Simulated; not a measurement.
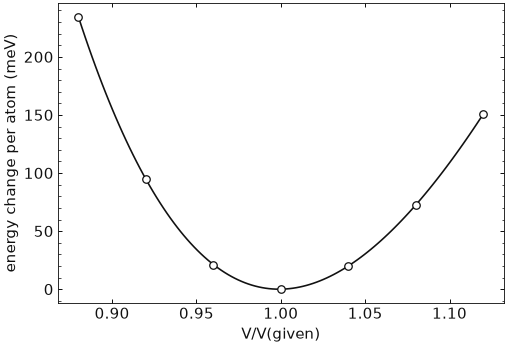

The picture above shows the energy change per atom against V/V(given).

Computed with an electronic-structure code: plane-wave DFT, scalar-relativistic PAW made under PBE with cores redone for the functional, no dispersion; the given relaxed cell is scaled uniformly, energy at zero smearing counts from the unscaled cell, pressure at the given Fermi-Dirac smearing is positive in compression. Level: RPBE, no spin polarisation.

For which of these solids was it computed?
A. Tl, P6_3/mmc (No. 194), 33.8 Å³/atom
B. Ru, P6_3/mmc (No. 194), 14.0 Å³/atom
C. Bi, P6_3/mmc (No. 194), 32.5 Å³/atom

B, Ru: energy change per atom from 0 meV to 235 meV, V0 13.96 Å³/atom, B0 295 GPa. The others give: Tl, energy change per atom from 0.00 meV to 38.11 meV, V0 33.74 Å³/atom, B0 20 GPa; Bi, energy change per atom from 0.00 meV to 91.30 meV, V0 32.56 Å³/atom, B0 48.4 GPa.

For Tl, limits of the calculation: no dispersion: the cell expands far past the measured one.

Cost: 21 timed runs behind this (RPBE equation of state; inputs of 2 atoms) took 3.2 to 6.5 s of wall time each (median 4.8 s), on 2 to 4 threads (processor not recorded). The program was a development build.
